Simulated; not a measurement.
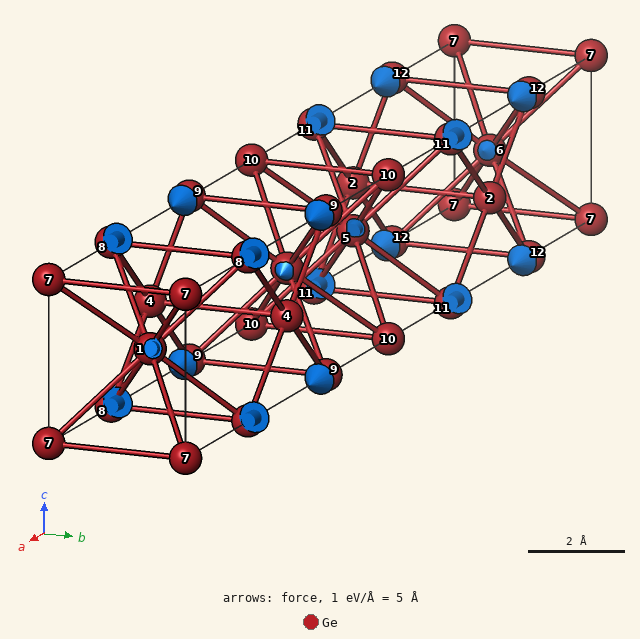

Starting geometry of solid Ge (a generated structure, set up in Pmma) with the computed forces as blue arrows. A ball-and-stick model of the cell of the calculation, seen slightly off an axis.

The calculation used DFT PBE, scalar-relativistic, plane waves, PAW. Set-up: plane-wave cutoff 420 eV; k-point mesh 2 × 12 × 10; occupations gaussian; smearing width 0.1 eV; no spin polarisation; cell and atoms relaxed; force threshold 0.01 eV/Å; at most 80 steps.

**Is this structure relaxed? If not, where do the atoms go?**

It isn't relaxed: the largest force vector, on Ge atoms, is 0.18 eV/Å. The atoms end up moving mostly along the starting forces (cosine between the two patterns 0.99). After 5 accepted moves (8 points after the start) the energy has fallen by 23.9 meV per atom. Largest force component: 0.18 eV/Å at the start, 0.00059 eV/Å at the end. Pressure: 0.09 GPa at the start and 0.01 GPa at the end. The line search rejected the trial steps at points 3, 5 of the run, counted from 0. The SCF was repeated once at an unchanged geometry on a basis and grid sized afresh for the cell, which shifted the energy by 0.1 meV per atom at most. The largest moves relative to the cell, 0.18 Å, are those of Ge atoms. The drawn cell changes as follows: a 21.580 → 22.315 Å (+3.4 %), b 3.116 → 2.849 Å (−8.6 %), c 3.548 → 3.728 Å (+5.1 %); the volume changes by −0.6 %. Among the contacts that change: Ge–Ge 3.116 → 2.849 Å, Ge–Ge 2.831 → 2.928 Å, Ge–Ge 2.931 → 2.995 Å, Ge–Ge 2.732 → 2.708 Å. Bond angles that change, for instance: Ge–Ge–Ge 66.8° → 58.2°, Ge–Ge–Ge 112.9° → 106.5°, Ge–Ge–Ge 99.0° → 93.0°. The space group (tolerance 0.01 Å) goes from Pmma (No. 51) to Pmmm (No. 47).

Timing: the PBE cell relaxation behind this (12 atoms in its input) took 30 min on one thread of Arm Neoverse V1, with a peak memory of 1.4 GiB. The command was `dft run input.yaml --threads 1 --pin off --max-ram 2560MiB --backend cpu --events-out ev --progress --plain --runs-dir out`. The host was shared with other jobs. The program was a development build.
